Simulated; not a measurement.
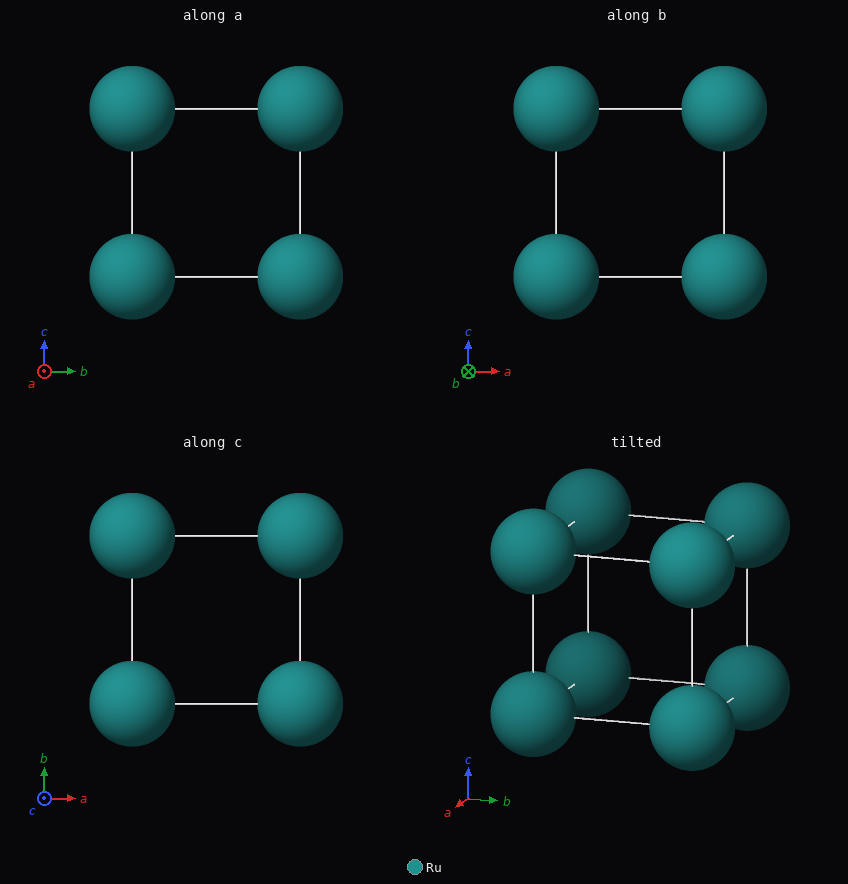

Drawn in the spheres-only manner and seen along the a axis, along the b axis, along the c axis and slightly off an axis. One conventional unit cell is framed, with atoms on its boundary repeated.

Lattice parameters: a = 2.620 Å, b = 2.620 Å, c = 2.620 Å, α = 90.00°, β = 90.00°, γ = 90.00°.

**Transcribe the picture into a table of Wyckoff sites.**

Space group Pm-3m (No. 221).
```
atom  site       x       y       z
  Ru    1a  0.0000  0.0000  0.0000
```

The structure comes from a structure type filled with this element by a generator (whether the element takes this form wasn't checked). Earlier steps of the study may have refined or changed the cell and positions. An electronic-structure calculation with the program was run on it.

At this level of theory the cell isn't at rest (stretched, at -12 GPa), so its distances can differ from those at equilibrium, the more so the softer the solid.

Time and hardware: the BLYP equation of state behind this took 1.5 s of wall time on 2 threads (processor not recorded). The program was a development build.
